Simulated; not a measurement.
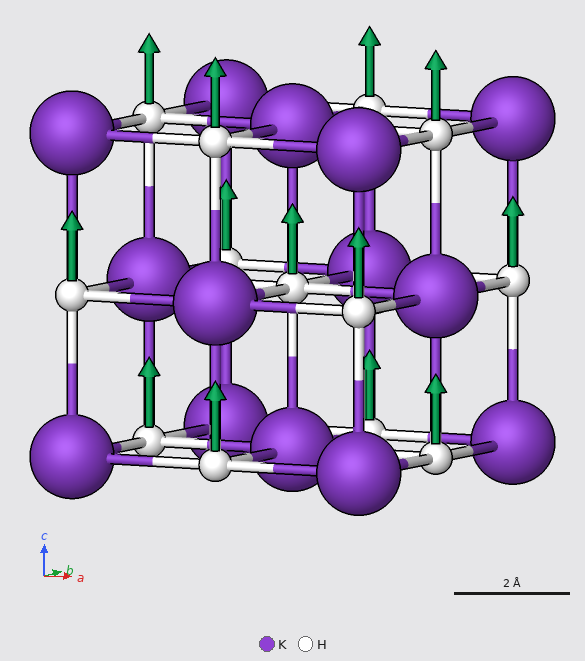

One vibrational mode of a crystal of KH (a generated structure) at the zone centre. The green arrows are the displacements of the atoms (eigenvector over the root of the mass), of arbitrary overall length and sign. The picture is a ball-and-stick view of the conventional cell (4 times the calculation's cell), seen from a free direction. Lengths and directions refer to the drawn axes.

Level of theory: DFT PBE, scalar-relativistic, plane waves, PAW. (plane-wave cutoff 420 eV; k-point mesh 8 × 8 × 8; occupations fixed; no spin polarisation)

Frequencies are those without the non-analytic (LO–TO) term.

Question: Describe the mode and give its frequency.

Answer: This is the T₁u mode (triply degenerate; one member of the set is drawn) at 434 cm⁻¹, the only optical level, infrared-active by symmetry. The K atoms hardly move; the H sublattice moves as a whole against them, along c; it stretches short H–K bonds (2.85 Å); the kinetic energy is shared as H 97 %, K 3 %. Its infrared intensity is 69 (D/Å)²/amu for the set. The value is the transverse one; the longitudinal partner lies at 761 cm⁻¹.

Run time: the PBE phonon run behind this needed 75 s of wall time on one thread of Intel Xeon 6975P-C (Granite Rapids). Command: `dft run input.yaml --threads 1 --pin off --max-ram 2048MiB --backend cpu --events-out ev --progress --plain --runs-dir out`. The host was shared, and the program was a development build.
